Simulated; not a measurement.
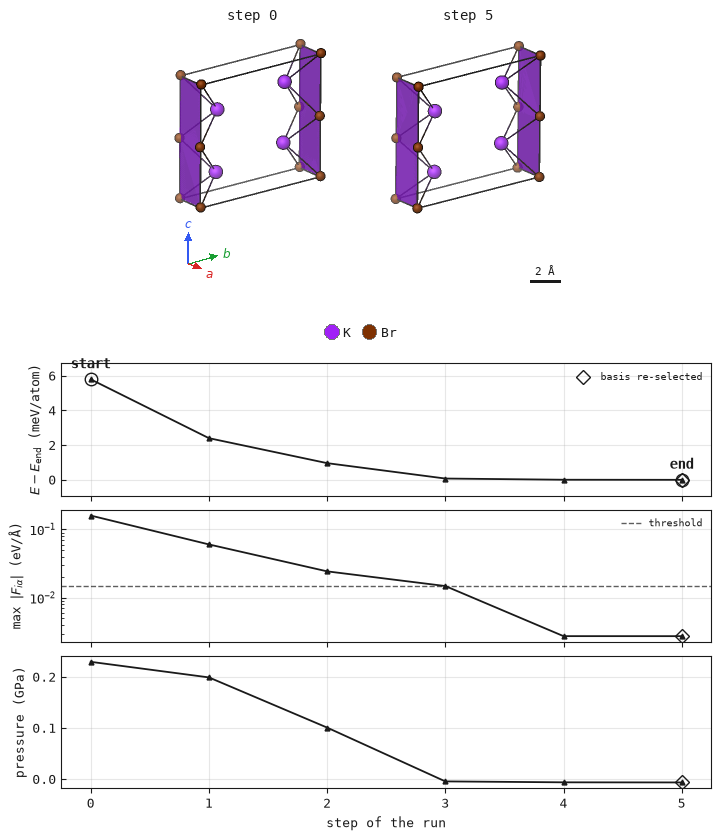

First and last geometry of a relaxation of a crystal of K₂Br (built on the MoSi2 (C11b)_139 type) (coarse preliminary run), with the history of the run. The picture is a polyhedral view of the cell of the calculation, reduced to other axes, seen slightly off an axis. Lengths and directions refer to the drawn axes.

Method: DFT PBE, scalar-relativistic, plane waves, PAW. Settings: plane-wave cutoff 420 eV; k-point mesh 6 × 4 × 6; occupations gaussian; smearing width 0.1 eV; no spin polarisation; cell and atoms relaxed; force threshold 0.015 eV/Å; at most 120 steps.

> Did the run converge, and what did it change?

It converged. After 4 accepted moves (5 points after the start) the energy has fallen by 5.8 meV per atom. The largest force component goes from 0.16 to 0.0027 eV/Å. The pressure goes from 0.23 to −0.01 GPa. At 1 point the geometry stayed and the basis and grid were re-selected for the new cell (energy shift of less than 0.05 meV per atom at most each time). The largest move relative to the cell is that of a K atom, 0.10 Å along [0 −3 2]. Largest moves by element: K 0.10 Å, Br 0.08 Å. The drawn cell changes as follows: a 4.110 → 4.155 Å (+1.1 %), b 8.328 → 8.464 Å (+1.6 %), c 8.381 → 8.275 Å (−1.3 %), α 76.1° → 75.9°, β 89.1° → 89.3°, γ 77.5° → 76.1°; the volume changes by +0.7 %. Near-neighbour distances that change, for instance: Br–K 3.334 → 3.537 Å, Br–K 3.700 → 3.578 Å, Br–K 3.643 → 3.523 Å, Br–K 3.423 → 3.538 Å. Among the angles between lasting bonds that change: Br–K–Br 76.6° → 72.0°, Br–K–Br 116.9° → 112.6°, Br–K–Br 76.2° → 72.0°. The space group, which depends on the tolerance, stays P1 (No. 1).

| step | E − E(0), meV/atom | largest force component, eV/Å | pressure, GPa | volume, Å³/atom | note |
| --- | --- | --- | --- | --- | --- |
| 0 | 0.00 | 0.1597 | 0.23 | 45.279 |  |
| 1 | -3.39 | 0.0604 | 0.20 | 44.768 |  |
| 2 | -4.83 | 0.0244 | 0.10 | 45.094 |  |
| 3 | -5.72 | 0.0149 | 0.00 | 45.667 |  |
| 4 | -5.79 | 0.0027 | -0.01 | 45.611 |  |
| 5 | -5.80 | 0.0027 | -0.01 | 45.611 | same geometry, new basis |

Time and hardware: the PBE cell relaxation behind this (6 atoms in its input) needed 2.9 min (wall time) on one thread of Intel Xeon 6975P-C (Granite Rapids), with a peak memory of 0.81 GiB. Launch command: `dft run input.yaml --threads 1 --pin off --max-ram 2560MiB --backend cpu --events-out ev --progress --plain --runs-dir out`. The host was shared with other jobs. The program was a development build.
